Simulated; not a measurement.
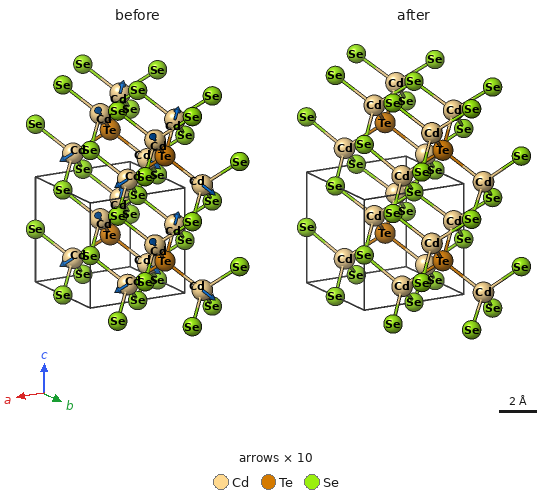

The structure of solid Cd$_{4}$TeSe$_{3}$ (a generated structure, set up in P-43m) (coarse preliminary run) before (left) and after (right) a relaxation, at one scale. The blue arrows give the displacements (the part carried along by the change of the cell is left out), magnified 10 times.

Style: ball-and-stick. Shown: the cell of the calculation, repeated 1 × 2 × 2 with one cell outlined, from a free direction.

The calculation used DFT PBE, scalar-relativistic, plane waves, PAW.

The input:
```yaml
crystal:
  lattice:
    - [5.99380387, 0.0, 0.0]
    - [0.0, 5.99380387, 0.0]
    - [0.0, 0.0, 5.99380387]
  atoms:
    - { symbol: Cd, position: [0.75, 0.75, 0.75] }
    - { symbol: Cd, position: [0.75, 0.25, 0.25] }
    - { symbol: Cd, position: [0.25, 0.75, 0.25] }
    - { symbol: Cd, position: [0.25, 0.25, 0.75] }
    - { symbol: Te, position: [0.5, 0.5, 0.5] }
    - { symbol: Se, position: [0.0, 0.0, 0.5] }
    - { symbol: Se, position: [0.0, 0.5, 0.0] }
    - { symbol: Se, position: [0.5, 0.0, 0.0] }
basis:
  ecutwfc: 420
kpoints:
  mp_grid: { grid: [4, 4, 4] }
hamiltonian:
  xc: pbe
scf:
  occupations: { method: gaussian, width: 0.1 }
  lower_state_search: "off"
output:
  forces: true
  stress: true
  eigenvalues: true
relax:
  adjacent_minimum: "off"
  f_tol: 0.04
  max_steps: 70
  cell: { stress_tol: 0.4 }
```

Command:
```bash
dft run input.yaml --threads 1 --pin off --max-ram 2560MiB --backend cpu --events-out ev --progress --plain --runs-dir out
```

Question: What changed between the two?

Answer: The largest moves relative to the cell, 0.095 Å, are those of Cd1, Cd2, Cd3 and Cd4. Cd1 goes along [1 1 1]. Te and Se stay in place. The drawn cell changes as follows: a = b = c 5.994 → 6.305 Å (+5.2 %); the volume changes by +16.4 %. Near-neighbour distances that change, for instance: Cd1–Te5 2.595 → 2.825 Å, Cd1–Se6 2.595 → 2.700 Å. Among the angles between lasting bonds that change: Cd1–Se6–Cd4 109.5° → 105.7°. The space group stays P-43m (No. 215). Over 2 accepted moves (3 points after the start) the energy falls by 131 meV per atom. Largest force component: 0.62 eV/Å at the start, 0.016 eV/Å at the end. The pressure goes from 9.42 to −0.06 GPa. The SCF was repeated once at an unchanged geometry on a basis and grid sized afresh for the cell, which shifted the energy by 0.7 meV per atom at most.

Time and hardware: the PBE cell relaxation behind this (8 atoms in its input) took 2.5 min of wall time on one thread of Intel Xeon at 2.5 GHz (Skylake/Cascade Lake), with a peak memory of 0.59 GiB. The host was shared, so the time is rough. The program was a development build.
